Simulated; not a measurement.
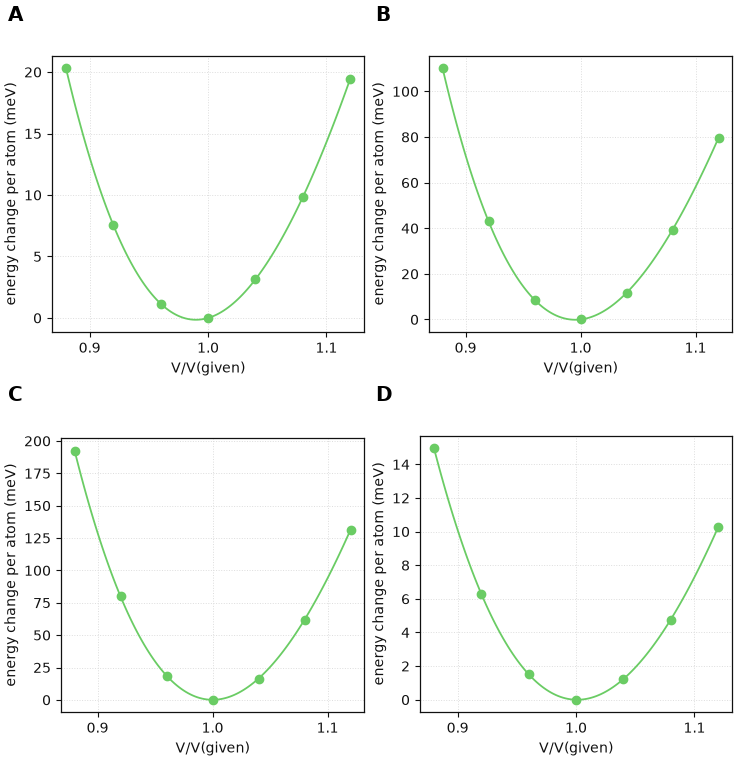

Each panel shows the energy change per atom against V/V(given) for one of these solids: Ba, Pm-3m (No. 221), 66.1 Å³/atom; Li, R-3m (No. 166), 21.1 Å³/atom; Ni, Im-3m (No. 229), 11.2 Å³/atom; Ta, P6_3/mmc (No. 194), 19.0 Å³/atom.

Method: plane-wave DFT, scalar-relativistic PAW made under PBE with cores redone for the functional, no dispersion; the given relaxed cell is scaled uniformly, energy at zero smearing counts from the unscaled cell, pressure at the given Fermi-Dirac smearing is positive in compression. Level: revPBE, no spin polarisation.

Q: Match the panels to the solids.

A: A is Ba (energy change per atom from 0.00 meV to 20.31 meV, V0 65.46 Å³/atom, B0 6.75 GPa); B is Ni (energy change per atom from 0 meV to 110 meV, V0 11.1 Å³/atom, B0 185 GPa); C is Ta (energy change per atom from 0 meV to 193 meV, V0 18.98 Å³/atom, B0 184 GPa); D is Li (energy change per atom from 0.00 meV to 14.96 meV, V0 21.12 Å³/atom, B0 13 GPa).

For Ni, limits of the calculation: held non-magnetic: a magnetic state may lie lower.

Time and hardware: 28 timed runs behind this (revPBE equation of state) needed 0.75 to 4.3 s of wall time each (median 0.99 s), on 2 threads (processor not recorded). The program was a development build.
